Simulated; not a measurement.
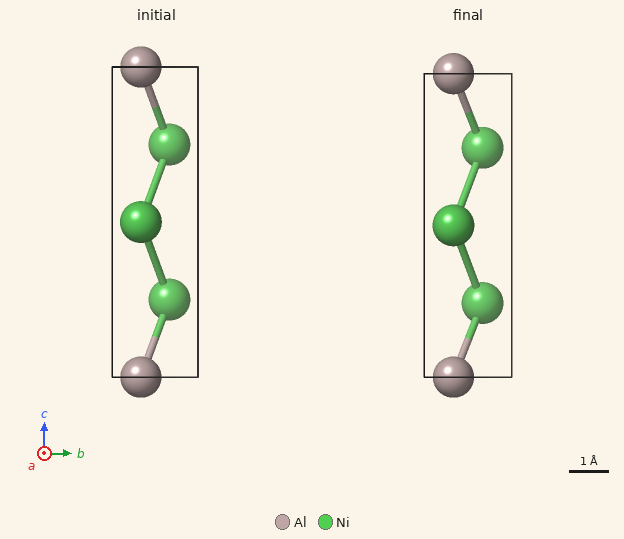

The structure of crystalline AlNi₃ (a generated structure, set up in P-6m2) (coarse preliminary run) before (left) and after (right) a relaxation, at one scale.

Style: ball-and-stick. Shown: the cell of the calculation, along the a axis.

Computed with an electronic-structure code, DFT PBE, scalar-relativistic, plane waves, PAW. Set-up: plane-wave cutoff 420 eV; k-point mesh 6 × 6 × 2; occupations gaussian; smearing width 0.1 eV; collinear spin; cell and atoms relaxed; force threshold 0.04 eV/Å; at most 70 steps.

> Summarise the run.

The energy falls by 17.9 meV per atom in 3 accepted moves (4 points after the start). Largest force component: 0.51 eV/Å at the start, 0.0036 eV/Å at the end. Pressure: 2.51 GPa at the start and −0.05 GPa at the end. At 1 point the geometry stayed and the basis and grid were re-selected for the new cell (energy shift of 0.1 meV per atom at most each time). The largest moves relative to the cell, 0.045 Å, are those of Ni atoms. Al stays in place. The volume changes by +1.7 %, with a = b 2.564 → 2.613 Å (+1.9 %), c 8.040 → 7.866 Å (−2.2 %). Among the contacts that change: Al–Ni 2.496 → 2.443 Å, Ni–Ni 2.564 → 2.613 Å, Al–Al 2.564 → 2.613 Å, Ni–Ni 2.496 → 2.515 Å. The space group stays P-6m2 (No. 187). The program noted that the starting moments weren't kept. The run may lie on a higher electronic state than the lowest, so the end point isn't shown to be the ground-state structure. Cost: 25 s on 1 thread of Intel(R) Xeon(R) 6975P-C (Granite Rapids), on a shared host, peak memory 0.39 GiB.

Limits of the set-up: the k-point mesh may be coarse for a cell with partly filled bands.
